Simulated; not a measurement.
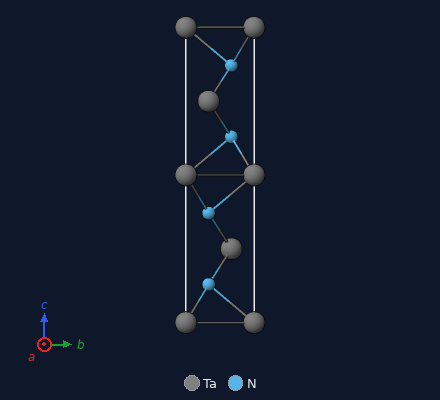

The structure, seen along [100]; the drawing may span several cells.

Structure (in its standard cell), coordinates from a relaxation with DFT PBE, scalar-relativistic, plane waves, PAW; the starting structure was generated, so it need not be a known form of this composition:

```xyz
8
Lattice="2.9826 0.0000 0.0000 -1.4913 2.5830 0.0000 0.0000 0.0000 11.1974" Properties=species:S:1:pos:R:3 pbc="T T T"
Ta    0.0000    0.0000    0.0000
N     1.4913    0.8610    1.4451
Ta    0.0000    1.7220    2.7994
N     1.4913    0.8610    4.1536
Ta    0.0000    0.0000    5.5987
N     0.0000    1.7220    7.0438
Ta    1.4913    0.8610    8.3981
N     0.0000    1.7220    9.7523
```

> What does the kinematic electron diffraction pattern along [100] look like at 100 kV (B = 0.5 Å²)?

The spots form a rectangular net whose two shortest vectors correspond to d = 11.20 Å and 2.58 Å, 90.0° apart. They are 0 0 1 (itself extinct) and 0 1 0. The pattern has symmetry 2mm. A screw axis and a glide plane both extinguish reflections such as 0 0 1, 0 0 3, 0 0 5; reflections such as 0 3 -5, 0 3 -7 are allowed by the space group but vanish because the atoms sit on special positions; reflections such as 0 0 2, 0 0 6, 0 0 10 are allowed by the space group alone, but for these atoms absent or too weak to see.

Strongest reflections with d > 1.01 Å, one of each family (|F|² from tabulated Gaussian fits of the electron scattering factors, times a small damping for the curvature of the Ewald sphere):

```csv
hkl,d (Å),I (strongest = 100)
0 0 4,2.799,100
0 1 2,2.345,70
0 0 8,1.400,64
0 1 3,2.124,32
0 1 6,1.513,29
0 1 5,1.692,22
```

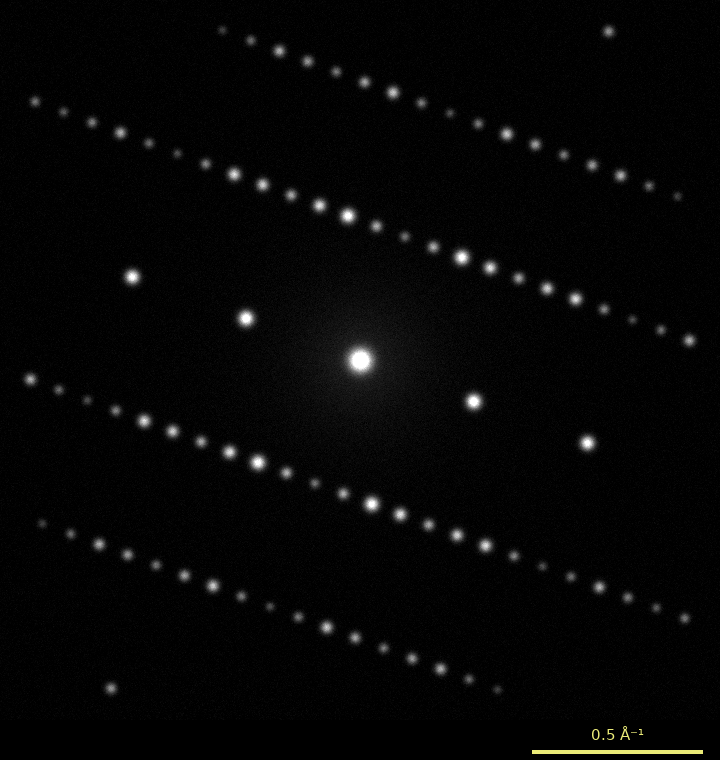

Calculated pattern, seen from the source side with [100] pointing towards the source.

The PBE cell relaxation behind this (8 atoms in its input) took 95 s of wall time on one thread of Arm Neoverse V2, with a peak memory of 0.46 GiB. Launch command: `dft run input.yaml --threads 1 --pin off --max-ram 2560MiB --backend cpu --events-out ev --progress --plain --runs-dir out`. The host was shared, so the time is rough. The program was a development build.
